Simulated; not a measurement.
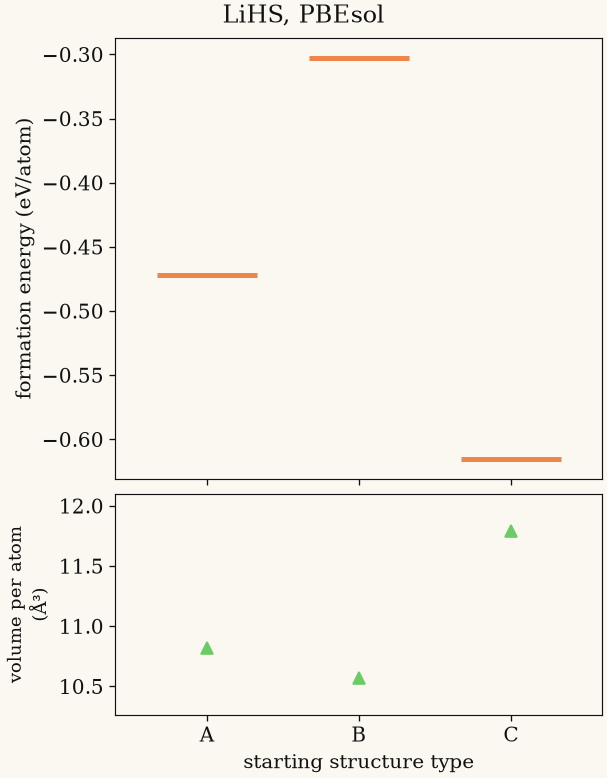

The figure shows the formation energy of each starting structure type, with the volume per atom below, for LiHS. The labels are replaced by letters. In alphabetical order the cases are: CrCoGe type; HoGaNi type; LiBeP type.

How it was computed, with an electronic-structure code: a formula put on the sites of a structure type, uncorrected energy per atom over the elements' standard states (H N O F Cl as gases), plane-wave PAW DFT, cell and atoms relaxed at 0 K and 0 GPa, spin start parallel or as listed, metals to 4 meV/atom. Level: PBEsol, no spin polarisation.

wave cutoff 420 eV.

The names give the starting types; a cell can relax into another structure.

Q: Which letter stands for which starting structure type?

A: A: CrCoGe type (−0.472 eV/atom); B: LiBeP type (−0.303 eV/atom); C: HoGaNi type (−0.615 eV/atom).

Run times: 3 timed runs behind this (PBEsol cell relaxation; inputs of 6 to 12 atoms) took 13 to 57 s of wall time each, on one thread of Intel Xeon at 2.7 GHz. The hosts were shared, so the times are rough. The program was a development build.
